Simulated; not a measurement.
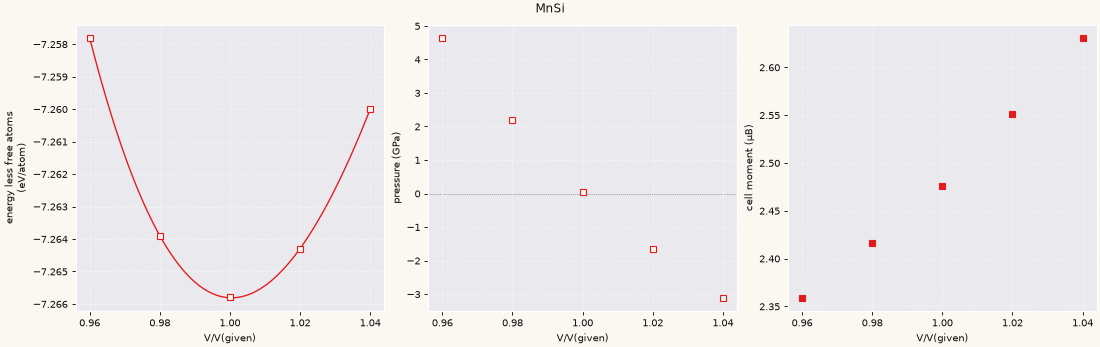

Calculation: periodic Kohn-Sham DFT of a crystal at fixed atoms, scaled to the stated factor times the given cell; pressure positive in compression, energy less spherical unpolarised free atoms. Level: PBE, collinear spin. The state reached is ferromagnetic.

| setting | value |
| --- | --- |
| method | all-electron LAPW |
| relativity | scalar |
| k mesh | 15×15×15 |
| occupations | Fermi–Dirac |
| smearing width | 0.05 eV |
| basis error target | 1 (meV/atom) |
| nucleus | Gaussian |

Structure:
```
CELL_PARAMETERS angstrom
0.00000 2.42250 2.42250
2.42250 0.00000 2.42250
2.42250 2.42250 0.00000
ATOMIC_POSITIONS crystal
Mn 0.00000 0.00000 0.00000
Si 0.50000 0.50000 0.50000
```

Energy less free atoms, pressure and cell moment against V/V(given) for MnSi, space group Fm-3m (No. 225) (cell built by us, not taken from a database).

V(given) is 14.22 Å³/atom.

A third-order Birch–Murnaghan fit gives V0 = 14.22 Å³/atom, B0 = 95.9 GPa. The energy less free atoms is −7.2578 eV/atom at V/V(given) 0.96 and −7.2600 eV/atom at 1.04; the lowest computed point is at V/V(given) 1.00 (−7.2658 eV/atom). The pressure falls from 4.649 GPa at V/V(given) 0.96 to −3.109 GPa at 1.04, and changes sign near 1.00. The cell moment rises from 2.359 μB at V/V(given) 0.96 to 2.631 μB at 1.04.

Keep in mind: the moment on Mn can depend on the start.

Time and hardware: 5 timed runs behind this (inputs of 2 atoms) needed 45 to 58 s of wall time each (median 46 s), on one thread (processor not recorded). The program was a development build.
